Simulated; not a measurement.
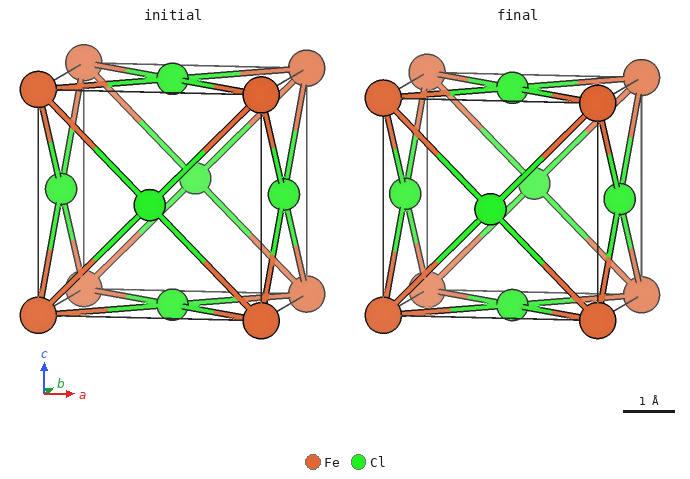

The structure of solid FeCl3 (a generated structure, set up in Pm-3m) before (left) and after (right) a relaxation, at one scale.

Style: ball-and-stick. Shown: the cell of the calculation, slightly off an axis.

Method: DFT PBE, scalar-relativistic, plane waves, PAW.

Input
```yaml
crystal:
  lattice:
    - [4.49437921, 0.0, 0.0]
    - [0.0, 4.49437921, 0.0]
    - [0.0, 0.0, 4.49437921]
  atoms:
    - { symbol: Fe, position: [0.0, 0.0, 0.0], spin: 4.01 }
    - { symbol: Cl, position: [0.0, 0.5, 0.5], spin: 0.47 }
    - { symbol: Cl, position: [0.5, 0.0, 0.5], spin: 0.47 }
    - { symbol: Cl, position: [0.5, 0.5, 0.0], spin: 0.47 }
basis:
  ecutwfc: 420
kpoints:
  mp_grid: { grid: [10, 10, 10] }
hamiltonian:
  xc: pbe
scf:
  occupations: { method: gaussian, width: 0.1 }
output:
  forces: true
  stress: true
  eigenvalues: true
  populations: true
magnetization:
  spin_polarized: true
relax:
  adjacent_minimum: "off"
  f_tol: 0.01
  max_steps: 80
  cell: { stress_tol: 0.05 }
```

Run as
```bash
dft run input.yaml --threads 1 --pin off --max-ram 2048MiB --backend cpu --events-out ev --progress --plain --runs-dir out
```

Q: Summarise the run.

A: After 3 accepted moves (4 points after the start) the energy has fallen by 33.6 meV per atom. All forces vanish by symmetry, so only the cell relaxes. The pressure goes from −3.86 to 0.01 GPa. At 1 point the geometry stayed and the basis and grid were re-selected for the new cell (energy shift of 0.3 meV per atom at most each time). The atoms keep their places relative to the cell (all moves are under 0.005 Å). The drawn cell changes as follows: a = b = c 4.494 → 4.324 Å (−3.8 %); the volume changes by −10.9 %. Some distances before and after: Fe1–Cl2 3.178 → 3.058 Å. The space group stays Pm-3m (No. 221). Cost: 2 min on 1 thread of Intel(R) Xeon(R) Platinum 8259CL CPU @ 2.50GHz (Skylake/Cascade Lake), with other jobs on the host, peak memory 0.61 GiB.
